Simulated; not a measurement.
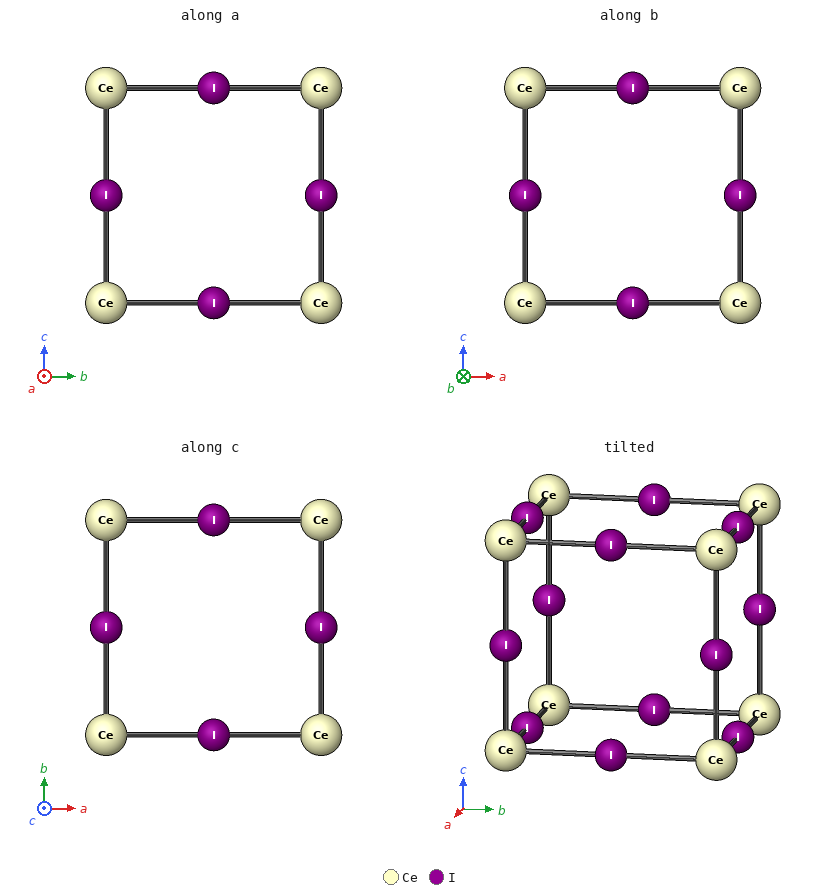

The crystal in a ball-and-stick representation, seen along the a axis, along the b axis, along the c axis and slightly off an axis. The lines enclose the conventional unit cell; boundary atoms appear with their images.

Lattice parameters: a = 6.4973 Å, b = 6.4973 Å, c = 6.4973 Å, α = 90.000°, β = 90.000°, γ = 90.000°.

From the views, write a CIF with its space group and independent sites.

```cif
data_structure
_symmetry_space_group_name_H-M 'P m -3 m'
_symmetry_Int_Tables_number 221
_cell_length_a 6.4973
_cell_length_b 6.4973
_cell_length_c 6.4973
_cell_angle_alpha 90.000
_cell_angle_beta 90.000
_cell_angle_gamma 90.000
_cell_volume 274.28
loop_
_atom_site_label
_atom_site_type_symbol
_atom_site_symmetry_multiplicity
_atom_site_Wyckoff_symbol
_atom_site_fract_x
_atom_site_fract_y
_atom_site_fract_z
_atom_site_occupancy
Ce1 Ce 1 a 0.0000 0.0000 0.0000 1
I1 I 3 d 0.5000 0.0000 0.0000 1
```

It derives from a structure type filled with these elements by a generator (whether the compound takes this form wasn't checked). The cell was then strained or its atoms displaced on purpose. It was run through an electronic-structure code as a DFT input.

The PBE+U single point behind this (4 atoms in its input) took 19 s of wall time on 2 threads of Arm Neoverse V2, with a peak memory of 0.67 GiB. The command was `dft run input.yaml --threads 2 --pin off --max-ram 2662MiB --backend cpu --events-out ev --progress --plain --runs-dir out`. The host was shared, and the program was a development build.
